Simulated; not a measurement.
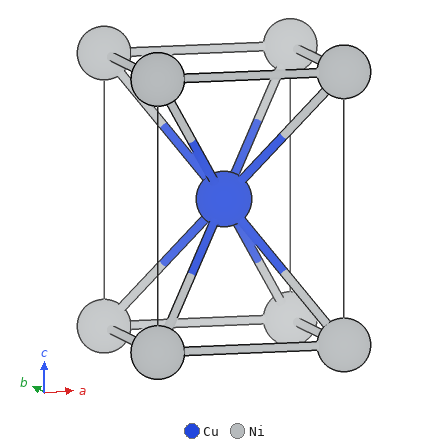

System: CuNi, space group P4/mmm (No. 123) (cell built by us, not taken from a database). The picture shows the conventional cell.

The given structure:
```
Cu Ni
1.0
     2.51922    0.00000    0.00000
     0.00000    2.51922    0.00000
     0.00000    0.00000    3.58846
Cu Ni
1 1
Direct
  0.50000 0.50000 0.50000
  0.00000 0.00000 0.00000
```

Computed with an electronic-structure code: harmonic phonon frequencies at the zone centre with atoms at rest in the given cell, without the long-range term of polar modes, the three translations left out, imaginary frequencies are negative; plane waves with PAW datasets, Γ-centred k mesh. Level: PBE, no spin polarisation.

- wave cutoff: 420 eV
- k mesh: 22×22×16
- occupations: Fermi–Dirac
- smearing width: 0.15 eV
- pressure: 0 GPa
- phonon method: linear response

Predict the zone-centre optical phonon frequencies (the three acoustic modes are left out).

No frequency is imaginary, so the structure is stable to these displacements (zone-boundary modes weren't tested here). The highest mode lies at 268.5 cm⁻¹. The optical modes lie at 189.4 (×2), 268.5 cm⁻¹.

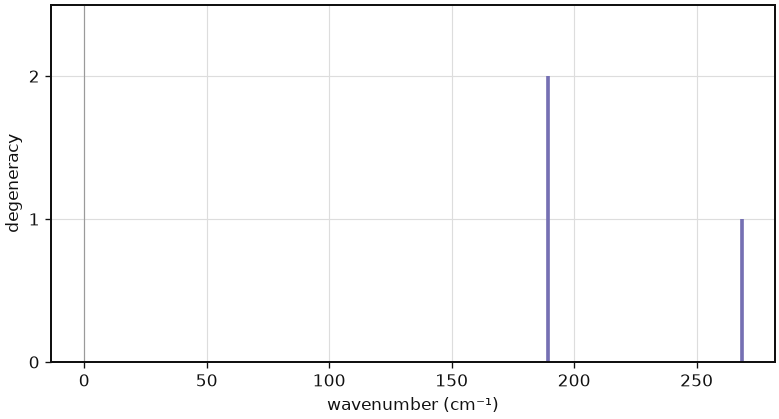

Note: metal sensitive to the k mesh; no spin polarisation, a magnetic state may lie lower.

Cost: the PBE phonon run behind this took 6.6 min on one thread of Intel Xeon at 2.7 GHz, with a peak memory of 1.8 GiB. Command: `dft run input.yaml --threads 1 --pin off --max-ram 2560MiB --backend cpu --events-out ev --progress --plain --runs-dir out`. The host was shared with other jobs. The program was a development build.
